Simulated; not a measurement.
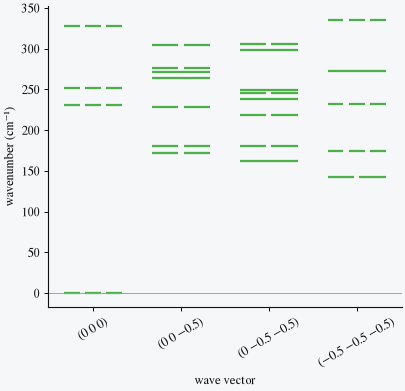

The figure shows the phonon frequencies at several wave vectors (in fractions of the reciprocal vectors of the given cell) for ScAl₃, space group Pm-3m (No. 221) (cell built by us, not taken from a database). Imaginary frequencies are drawn as negative.

Structure:
```xyz
4
Lattice="4.1081 0.0000 0.0000 0.0000 4.1081 0.0000 0.0000 0.0000 4.1081" Properties=species:S:1:pos:R:3 pbc="T T T"
Sc    0.0000    0.0000    0.0000
Al    0.0000    2.0540    2.0540
Al    2.0540    0.0000    2.0540
Al    2.0540    2.0540    0.0000
```

How it was computed, with an electronic-structure code: harmonic phonon frequencies at the irreducible points of a q mesh with atoms at rest in the given cell, q in fractions of the reciprocal cell vectors, no long-range term at q = 0, imaginary frequencies are negative, the first points where there are many; plane waves with PAW datasets. Level: PBE, no spin polarisation.

| setting | value |
| --- | --- |
| wave cutoff | 420 eV |
| k mesh | 12×12×12 |
| occupations | Fermi–Dirac |
| smearing width | 0.15 eV |
| pressure | 0 GPa |
| phonon method | linear response |
| q mesh | 2×2×2 |

What do the frequencies say about stability?

No frequency is imaginary, so the structure is stable to these displacements at the wave vectors computed.

Where does the highest mode lie?

The highest mode among the wave vectors computed lies at 335.5 cm⁻¹, at (−0.5 −0.5 −0.5).

Keep in mind: metal sensitive to the k mesh.

The computed values:

| at | frequency (cm⁻¹) |
| --- | --- |
| (0 0 0) | 0.0 |
| (0 0 0) | 0.0 |
| (0 0 0) | 0.0 |
| (0 0 0) | 230.4 |
| (0 0 0) | 230.4 |
| (0 0 0) | 230.4 |
| (0 0 0) | 251.1 |
| (0 0 0) | 251.1 |
| (0 0 0) | 251.1 |
| (0 0 0) | 327.6 |
| (0 0 0) | 327.6 |
| (0 0 0) | 327.6 |
| (0 0 −0.5) | 171.3 |
| (0 0 −0.5) | 171.3 |
| (0 0 −0.5) | 180.9 |
| (0 0 −0.5) | 180.9 |
| (0 0 −0.5) | 227.9 |
| (0 0 −0.5) | 229.8 |
| (0 0 −0.5) | 264.2 |
| (0 0 −0.5) | 271.5 |
| (0 0 −0.5) | 276.5 |
| (0 0 −0.5) | 276.5 |
| (0 0 −0.5) | 304.6 |
| (0 0 −0.5) | 304.6 |
| (0 −0.5 −0.5) | 162.0 |
| (0 −0.5 −0.5) | 180.6 |
| (0 −0.5 −0.5) | 180.6 |
| (0 −0.5 −0.5) | 217.9 |
| (0 −0.5 −0.5) | 221.4 |
| (0 −0.5 −0.5) | 238.2 |
| (0 −0.5 −0.5) | 244.9 |
| (0 −0.5 −0.5) | 244.9 |
| (0 −0.5 −0.5) | 249.1 |
| (0 −0.5 −0.5) | 298.0 |
| (0 −0.5 −0.5) | 305.1 |
| (0 −0.5 −0.5) | 305.1 |
| (−0.5 −0.5 −0.5) | 141.9 |
| (−0.5 −0.5 −0.5) | 141.9 |
| (−0.5 −0.5 −0.5) | 174.5 |
| (−0.5 −0.5 −0.5) | 174.5 |
| (−0.5 −0.5 −0.5) | 174.5 |
| (−0.5 −0.5 −0.5) | 231.4 |
| (−0.5 −0.5 −0.5) | 231.4 |
| (−0.5 −0.5 −0.5) | 231.4 |
| (−0.5 −0.5 −0.5) | 272.8 |
| (−0.5 −0.5 −0.5) | 335.5 |
| (−0.5 −0.5 −0.5) | 335.5 |
| (−0.5 −0.5 −0.5) | 335.5 |

Cost: a run of the PBE phonon calculation behind this needed 11 min on one thread of Intel Xeon Platinum 8259CL (Skylake/Cascade Lake), with a peak memory of 1.2 GiB. Launch command: `dft run input.yaml --threads 1 --pin off --max-ram 2560MiB --backend cpu --events-out ev --progress --plain --runs-dir out`. The host was shared with other jobs. The program was a development build.
